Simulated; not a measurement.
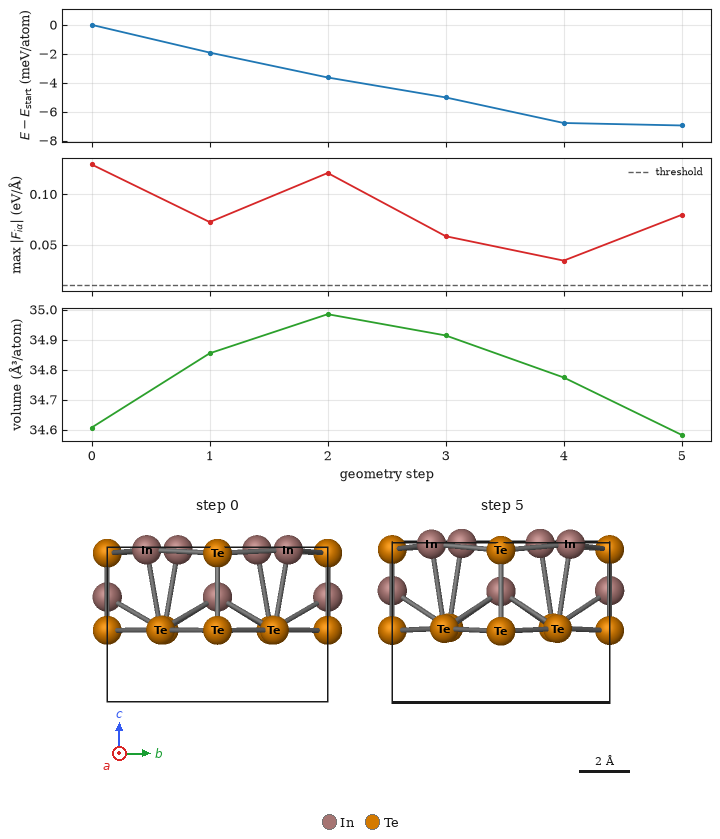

First and last geometry of a relaxation of a crystal of In₃Te₄ (a generated structure, set up in Cm), with the history of the run. The picture is a ball-and-stick view of the conventional cell (2 times the calculation's cell), seen along the a axis. Lengths and directions refer to the drawn axes.

All numbers below come from DFT PBE, scalar-relativistic, plane waves, PAW. (plane-wave cutoff 420 eV; k-point mesh 6 × 6 × 6; occupations gaussian; smearing width 0.1 eV; no spin polarisation; cell and atoms relaxed; force threshold 0.01 eV/Å; at most 80 steps)

Question: Did the run converge, and what did it change?

Answer: The run was cut off at its time limit before it had confirmed the relaxation, so the last structure need not be the relaxed one. An In atom moves most relative to the cell: 0.13 Å along [2 0 3]. By element the largest moves are In 0.13 Å, Te 0.09 Å. The volume changes by −0.1 %, with a 8.819 → 8.612 Å (−2.4 %), b 8.851 → 8.725 Å (−1.4 %), c 6.234 → 6.477 Å (+3.9 %), β 95.3° → 95.8°. Near-neighbour distances that change, for instance: In–Te 3.884 → 3.636 Å, Te–Te 3.129 → 3.287 Å, In–Te 3.282 → 3.433 Å, Te–Te 3.114 → 3.200 Å. Among the angles between lasting bonds that change: In–Te–In 76.4° → 71.4°, In–Te–In 150.4° → 153.8°, Te–In–Te 150.4° → 153.8°. The space group stays Cm (No. 8). Over 5 geometry steps the energy falls by 7.0 meV per atom. The largest force component goes from 0.13 to 0.08 eV/Å. Pressure: 0.23 GPa at the start and 0.03 GPa at the end. Cost: 6.4 min on 1 thread of Intel(R) Xeon(R) 6975P-C (Granite Rapids), on a shared host, peak memory 0.99 GiB.

```csv
step,"E − E(0), meV/atom","largest force component, eV/Å","pressure, GPa","volume, Å³/atom"
0,0.00,0.1293,0.23,34.607
1,-1.92,0.0724,-0.03,34.854
2,-3.64,0.1209,-0.20,34.985
3,-5.02,0.0584,-0.15,34.914
4,-6.78,0.0343,-0.12,34.774
5,-6.95,0.0796,0.03,34.582
```
